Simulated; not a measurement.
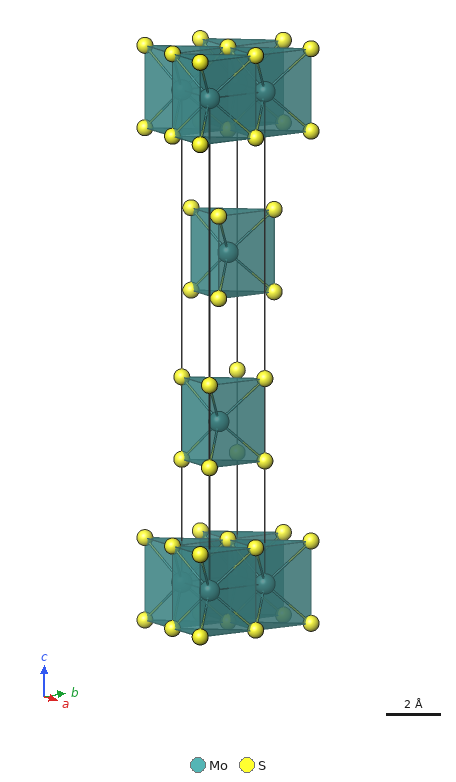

Figure 1. The input geometry (polyhedral view of the cell 3 times as large as that of the calculation, set on its symmetry axes, seen slightly off an axis; polyhedra are completed across the faces of the cell).

**Single-point calculation of MoS$_{2}$**

System: MoS$_{2}$ (R3m, 3 atoms in the cell).
Method: DFT, r2SCAN, plane waves, PAW, no spin polarisation.

The structure was built on a prototype by a generator. The geometry comes from this level: r2scan-rvv10.

### Log
```
basis.fft_grid_basis auto: the FFT boxes are laid along the combinations [[1, -1, 0], [0, 1, 0], [0, -1, 1]] of the cell's own vectors, 3.175, 6.460 and 3.175 Å long. The dense box has 24×48×24 points. Along the cell's own vectors, as sized, it would have 48×48×48, 4.00 times as many. Of the 6 symmetry operations that the crystal satisfies within crystal.symmetry.tolerance (time reversal apart; of a slab, those that keep its plane) the dense box along the cell's own vectors carries 6, and the one as laid loses 4 of those. basis.fft_grid_basis: typed keeps the cell's own vectors: state it where this run's energies or levels are differenced outside the engine with another run's, or held beside a run that keeps those vectors. Those combinations have planes normal to reciprocal vector 3, as the cell's own vectors have. Each planar average written beside output.write_density, output.write_potential has a row for each plane of the box: 24. The volumetric files lie along those combinations, not along the cell's own vectors: a cube or XSF file states them, and fields.json those of NumPy files.
scf.n_extra_bands = 4 over 13 filled bands (N_el = 26.0): the run solves 17 bands
Engine: dft, aarch64-unknown-linux-gnu
Pseudopotentials: kind: paw
Pseudopotential: Mo, paw, valence charge 14, recommended cutoff 500 eV (meta_gga), Mo.paw
Pseudopotential: S, paw, valence charge 6, recommended cutoff 500 eV (meta_gga), S.paw
Functional definition: r2SCAN
  parameter k0 = 0.174
  parameter k1 = 0.065
  parameter a1 = 4.9479
  exchange = r2scan_x(k0 = k0, k1 = k1, a1 = a1)
  correlation = r2scan_c
Crystal: 3 atoms, lattice volume = 54.080 Å³
Basis set: ecut = 500 eV, 1379 PW (Γ), FFT grids on a1−a2, a2, −a2+a3, exchange–correlation on 96×192×96 points (64 copies of the dense FFT grid, shifted against one another)
Bands: 17, of which v1, the nominal top of the filled ones, is band 13 counted from 1 (12 counted from 0)
Symmetry: 6 space group operations
Space group: R3m (ITA 160), of the structure as read, at distance tolerance 3.8e-5 Å
k-points: 32 of 216 (time reversal used)
Non-local potential: Mo, projectors of the file, l = 0: 3, l = 1: 2, l = 2: 2, l = 3: 1
Non-local potential: S, projectors of the file, l = 0: 2, l = 1: 2, l = 2: 2
PAW form: soft (Blöchl's): semilocal exchange-correlation on the pseudo side does not see the compensation charge
PAW frozen core: Mo, regenerated for the run's functional (the file was generated under x = pbe(κ = 0.804, μ = 0.2195149727645171), c = pbe(β = 0.06672455060314922))
PAW frozen core: S, regenerated for the run's functional (the file was generated under x = pbe(κ = 0.804, μ = 0.2195149727645171), c = pbe(β = 0.06672455060314922))
PAW one-centre angular grid: Mo, 590 points (default); XC on 160 Gauss nodes
PAW one-centre angular grid: S, 302 points (default); XC on 160 Gauss nodes
Initial density: superposition of atomic densities (neutral atoms: chi_scale 0, normalization atom), corrected by the library's trained network
Initial wavefunctions: pseudopotential atomic-orbital guess
Functional: x = r2scan, c = r2scan; τ floored in thin density (d = 2e-4 eV/Å³)
SCF iter   1: F=—  HF=-6782.103337 eV  |F-HF|=—  |Δ(HF+E_count)|=         —  Δρ=1.03e-2  dr2=7.57e-2  dr2_τ=5.09e-2  ethr=1.77e-3  ⟨swp⟩=5.0  Hψ=2546  notcnv=0  defer=52
preconditioner: auto → none  [insulator: Δε(μ)=1.037 eV  Ē_g=8.636 eV  n_scr=16 (ndim 8)  ℏωp=21.4 eV  f_vac=0.018  ε∞_Penn≈7.2]
SCF iter   2: F=—  HF=-6782.185397 eV  |F-HF|=—  |Δ(HF+E_count)|=   8.21e-2  Δρ=1.35e-2  dr2=2.86e-1  dr2_τ=1.81e-2  ethr=2.91e-4  ⟨swp⟩=3.5  Hψ=1287  notcnv=0  defer=63  recentre
SCF iter   3: F=—  HF=-6782.144070 eV  |F-HF|=—  |Δ(HF+E_count)|=   4.13e-2  Δρ=5.84e-3  dr2=1.16e-2  dr2_τ=4.50e-4  ethr=2.91e-4  ⟨swp⟩=2.3  Hψ=848  notcnv=0  defer=62
SCF iter   4: F=—  HF=-6782.147324 eV  |F-HF|=—  |Δ(HF+E_count)|=   3.25e-3  Δρ=1.26e-3  dr2=3.29e-4  dr2_τ=5.82e-5  ethr=4.45e-5  ⟨swp⟩=2.4  Hψ=989  notcnv=0  defer=64
SCF iter   5: F=—  HF=-6782.147632 eV  |F-HF|=—  |Δ(HF+E_count)|=   3.08e-4  Δρ=2.38e-4  dr2=3.63e-5  dr2_τ=4.24e-6  ethr=1.27e-6  ⟨swp⟩=2.2  Hψ=938  notcnv=0  defer=64
SCF iter   6: F=—  HF=-6782.147642 eV  |F-HF|=—  |Δ(HF+E_count)|=   9.72e-6  Δρ=1.45e-4  dr2=2.03e-5  dr2_τ=1.12e-6  ethr=1.39e-7  ⟨swp⟩=2.0  Hψ=795  notcnv=0  defer=31
SCF iter   7: F=—  HF=-6782.147641 eV  |F-HF|=—  |Δ(HF+E_count)|=   5.53e-7  Δρ=8.07e-5  dr2=2.85e-6  dr2_τ=1.24e-7  ethr=7.81e-8  ⟨swp⟩=1.6  Hψ=605  notcnv=0  defer=31
SCF iter   8: F=—  HF=-6782.147643 eV  |F-HF|=—  |Δ(HF+E_count)|=   1.69e-6  Δρ=2.23e-5  dr2=1.47e-7  dr2_τ=1.19e-8  ethr=1.10e-8  ⟨swp⟩=2.0  Hψ=778  notcnv=0  defer=31
SCF iter   9: F=-6782.147643 eV  HF=-6782.147643 eV  |F-HF|=4.39e-9  |Δ(HF+E_count)|=   1.83e-7  Δρ=4.21e-6  dr2=6.46e-9  dr2_τ=8.02e-10  ethr=3.85e-10  ⟨swp⟩=12.3  Hψ=4454  notcnv=0
SCF 1 converged in 9 iterations: F = -6782.147643 eV  dr2 = 6.46e-9
  greatest PAW one-centre occupation: 0.996 electrons in one spin orbital (limit 2), on the Mo atom at site 0 (counted from 0), in its partial waves of l = 0
```

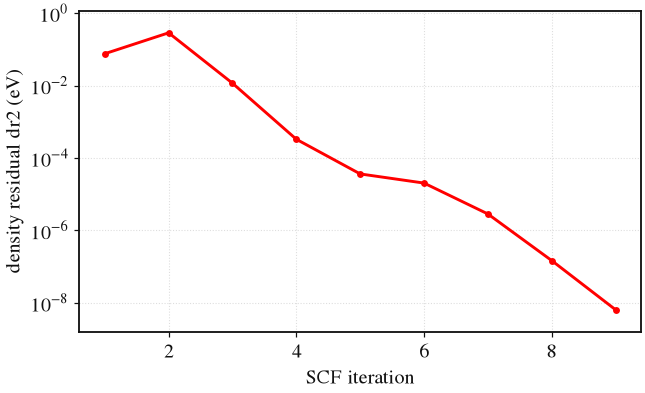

Figure 2. Convergence of the self-consistent field: density residual dr2 against the SCF iteration. The residual comes down, with one marked jump up, by a factor of about 4, at step 2.

```
SCF converged after 9 iterations
Free energy (F): -6782.147643 eV
Harris-Foulkes:  -6782.147643 eV  (|F-HF|=4.39e-9)
Internal energy: -6782.147643 eV  (E = F + TS)
E sigma→0 (E₀):  -6782.147643 eV
Fermi energy:    10.677397 eV
--- Per-component energies (eV) ---
  E_band       = -179.552788
  E_kinetic    = 654.865703
  E_local      = -1994.555354  (includes V_loc(G=0)·N_el)
  E_nonlocal   = 198.484217
  E_hartree    = 768.072018
  E_xc         = -362.690940
  E_vxc        = -446.068791  (∫ρ·V_xc dr)
  E_paw        = -4435.839670  (= ΣΔE_a)
  E_vpaw       = -154.151951  (= ΣTr[D̂ρ^β])
  E_aug_tail   = 0.000009  (compensation charges beyond the density's cutoff)
  E_vtau       = 25.729572  (kinetic-family band-sum trace: ∫τ·v_τ [+ j·A + Jᵃ·Aᵃ] dr)
  E_ewald      = -1610.042890
  E_core_change = -0.440737  (= ΣΔE_core)
  E_smearing   = -0.000000  (= −TS)
  E_closure    = -0.000000  (closes the sum)
  Σ components = -6782.147643   (vs F -6782.147643, Δ=0.00e0)
--- Forces (eV/Å), atoms counted from 1 ---
  atom   1  Mo    -0.00000000    -0.00000000    -0.00053367
  atom   2  S      0.00000000     0.00000000    -0.05031207
  atom   3  S      0.00000000    -0.00000000     0.05086729
  max |Σ_I F_I| component: 2.16e-5 eV/Å
--- Stress (GPa, compression-positive) ---
        1.187694       0.000000       0.000000
        0.000000       1.187694       0.000000
        0.000000       0.000000       1.079162
  P = ⅓ Tr σ = 1.1515 GPa (11.515 kbar)
--- Band table (eV; the first three rows and the last of 32) ---
  k-point 0: bands = ["-52.8769", "-26.2824", "-26.0588", "-26.0588", "-5.0176", "-3.2903", "3.5351", "7.1489", "7.1489", "8.2814", "8.2814", "9.3128", "9.5210", "12.8422", "12.8422", "13.2096", "13.2096"]
  k-point 1: bands = ["-52.8663", "-26.2612", "-26.1630", "-26.0824", "-4.5936", "-3.1596", "3.9971", "6.3756", "7.1477", "7.5762", "7.7026", "9.2897", "9.5219", "12.2698", "12.8176", "12.9467", "13.4421"]
  k-point 2: bands = ["-52.8450", "-26.3665", "-26.2187", "-26.1293", "-3.6012", "-2.8605", "4.2527", "5.5151", "5.8248", "6.8580", "8.4785", "8.5277", "8.8909", "12.2267", "12.3765", "13.9640", "14.1296"]
  k-point 31: bands = ["-52.8769", "-26.2825", "-26.0588", "-26.0588", "-4.7726", "-3.6997", "4.5365", "7.0767", "7.1335", "7.1335", "8.3107", "8.3107", "10.6774", "12.9339", "12.9339", "13.0803", "13.0803"]
```

### File rho_z.tsv
```
# z_ang	rho[e/angstrom^3]
# format = dft-planar-average/11
# lattice	1.587590735	0.916595938	6.193939599
# lattice	-1.587590735	0.916595938	6.193939599
# lattice	0.000000000	-1.833191876	6.193939599
# sites	3
# site	42	0.000000000	0.000000000	-0.000271308
# site	16	0.000000000	0.000000000	7.748646536
# site	16	0.000000000	0.000000000	4.639503970
0.000000	7.173122e-1
0.269147	7.435163e-1
0.538294	7.437962e-1
0.807441	7.148965e-1
1.076588	6.616545e-1
1.345735	5.973667e-1
1.614882	5.368538e-1
1.884029	4.890105e-1
2.153175	4.544797e-1
2.422322	4.280183e-1
2.691469	4.038408e-1
2.960616	3.794528e-1
3.229763	3.542608e-1
3.498910	3.279256e-1
3.768057	3.012330e-1
4.037204	2.768387e-1
4.306351	2.609503e-1
4.575498	2.637337e-1
4.844645	2.942508e-1
5.113792	3.541982e-1
5.382939	4.356773e-1
5.652086	5.240427e-1
5.921232	6.049476e-1
6.190379	6.702570e-1
```

### File v_z.tsv
```
# z_ang	v_es[eV]	v_tot[eV]
# format = dft-planar-average/11
# xc	r2scan
# density_cutoff_ev	2000
# datasets	Mo=:simpson_from_first_knot:soft:shift=0	S=:simpson_from_first_knot:soft:shift=0
# lattice	1.587590735	0.916595938	6.193939599
# lattice	-1.587590735	0.916595938	6.193939599
# lattice	0.000000000	-1.833191876	6.193939599
# sites	3
# site	42	0.000000000	0.000000000	-0.000271308
# site	16	0.000000000	0.000000000	7.748646536
# site	16	0.000000000	0.000000000	4.639503970
0.000000	2.285354e0	-9.693732e0
0.269147	1.448512e0	-1.104456e1
0.538294	9.240230e-1	-1.197225e1
0.807441	7.149946e-1	-1.245080e1
1.076588	7.387565e-1	-1.257247e1
1.345735	9.475689e-1	-1.235771e1
1.614882	1.352568e0	-1.180686e1
1.884029	1.948214e0	-1.096618e1
2.153175	2.672892e0	-9.972734e0
2.422322	3.487367e0	-8.914748e0
2.691469	4.424478e0	-7.720063e0
2.960616	5.505510e0	-6.299609e0
3.229763	6.641387e0	-4.704836e0
3.498910	7.699029e0	-3.165255e0
3.768057	8.608196e0	-1.835488e0
4.037204	9.327059e0	-7.023469e-1
4.306351	9.732080e0	5.358808e-2
4.575498	9.652316e0	1.777673e-1
4.844645	9.043463e0	-3.786064e-1
5.113792	8.040119e0	-1.574967e0
5.382939	6.847455e0	-3.162860e0
5.652086	5.617176e0	-4.824515e0
5.921232	4.435678e0	-6.478779e0
6.190379	3.316106e0	-8.124519e0
```

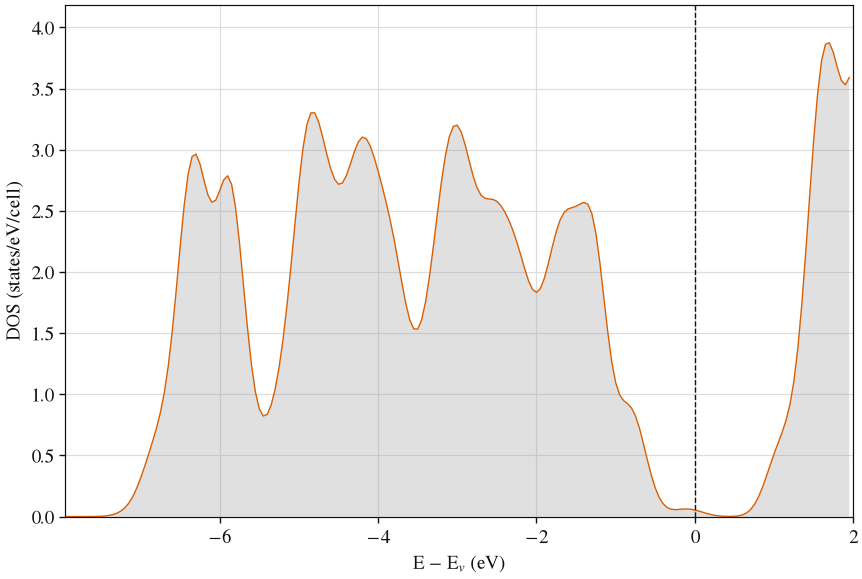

Figure 3. Density of states (the curve is built from the levels of the k mesh with Gaussians 0.4 eV wide, which also blur the band edges), with energies from the valence-band top. There is a gap of 1.03 eV on the k-point mesh. The curves stop near 2.0 eV above the Fermi level, where the computed bands end. Small ripples come from the finite k-point mesh.

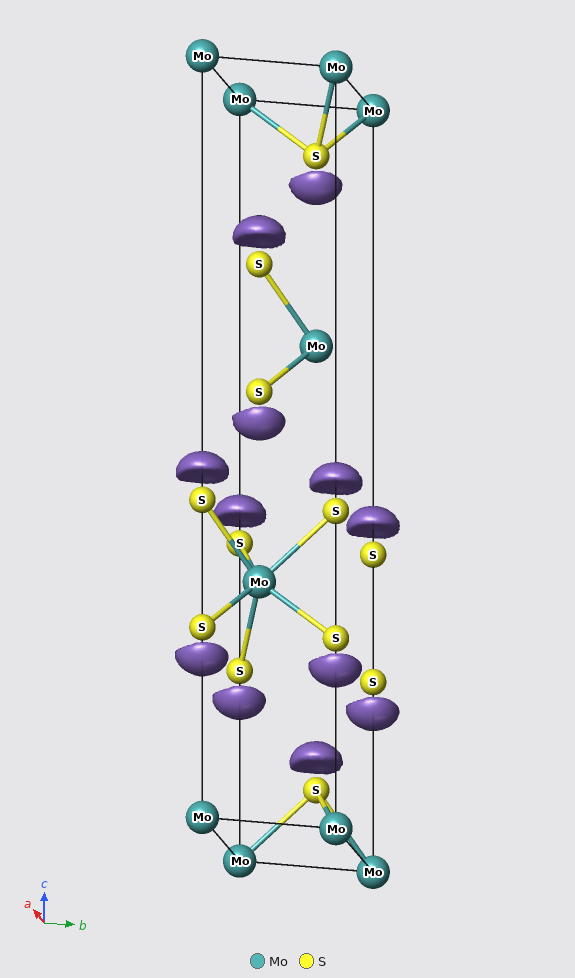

Figure 4. Isosurface of the electron localisation function at 0.9 (purple), seen at an oblique angle. Only the valence region is drawn (cores and ρ < 0.01 e/Å³ removed). Sticks mark near contacts. The outline is the cell set on symmetry axes. Values along some short contacts: Mo–S (2.40 Å): the ELF is about 0.45 at the midpoint. The plotted fields are those of the smooth pseudo-waves, so they aren't physical inside the PAW spheres.

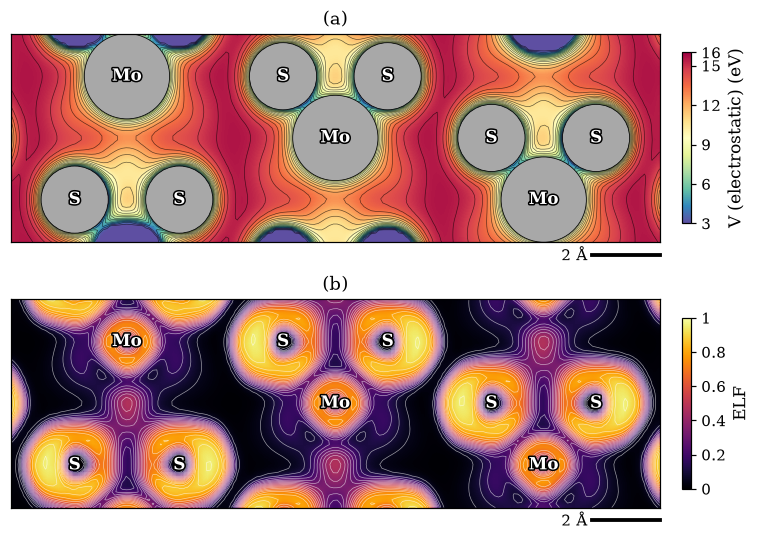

Figure 5. (a) electrostatic potential (local pseudopotential plus Hartree) felt by an electron; (b) ELF on the (110) plane of the conventional cell. Grey discs, where drawn, cover atomic cores. The plane passes through Mo and S nuclei. Mo–S (2.40 Å): the ELF is about 0.45 at the midpoint. The strong features right at Mo lie inside the PAW spheres (semicore, d or f shells) and say nothing about bonding. Outside the cores the potential energy rises away from the atoms and is highest about 2.3 Å from the nearest atoms; outside the discs it spans about 12 eV, and its zero is arbitrary.

The run was set up as follows.

### Input
```yaml
crystal:
  lattice:
    - [1.5875907347, 0.916595938, 6.1939395993]
    - [-1.5875907347, 0.916595938, 6.1939395993]
    - [0.0, -1.833191876, 6.1939395993]
  atoms:
    - { symbol: Mo, position: [-1.46007e-05, -1.46007e-05, -1.46007e-05] }
    - { symbol: S, position: [0.4170015121, 0.4170015121, 0.4170015121] }
    - { symbol: S, position: [0.2496797553, 0.2496797553, 0.2496797553] }
kpoints:
  mp_grid: { grid: [6, 6, 6] }
hamiltonian:
  xc: r2scan
scf:
  occupations: { method: fixed }
  n_extra_bands: 4
output:
  forces: true
  stress: true
  eigenvalues: true
  write_density: true
  write_potential: true
  elf: true
  volumetric_format: npy
```

Command:
```bash
dft run input.yaml --threads 4 --pin off --max-ram 3686MiB --backend cpu --events-out ev --progress --plain --runs-dir out
```

### Summary

```json
{"quantity": "outcome", "value": "converged"}
{"quantity": "space group (tolerance 0.01 Å)", "value": "R3m (160)"}
{"quantity": "electrons treated", "value": "26"}
{"quantity": "free energy", "value": "−6782.1476 eV"}
{"quantity": "Fermi energy", "value": "10.677 eV"}
{"quantity": "gap on the k-point mesh", "value": "1.03 eV"}
{"quantity": "pressure", "value": "1.15 GPa"}
{"quantity": "largest force (length of the vector)", "value": "0.051 eV/Å"}
{"quantity": "hardware", "value": "4 threads of Arm Neoverse N1, 98 GiB of memory available, shared host"}
{"quantity": "wall time", "value": "5.8 s (CPU time 21 s)"}
{"quantity": "peak memory", "value": "0.47 GiB"}
```
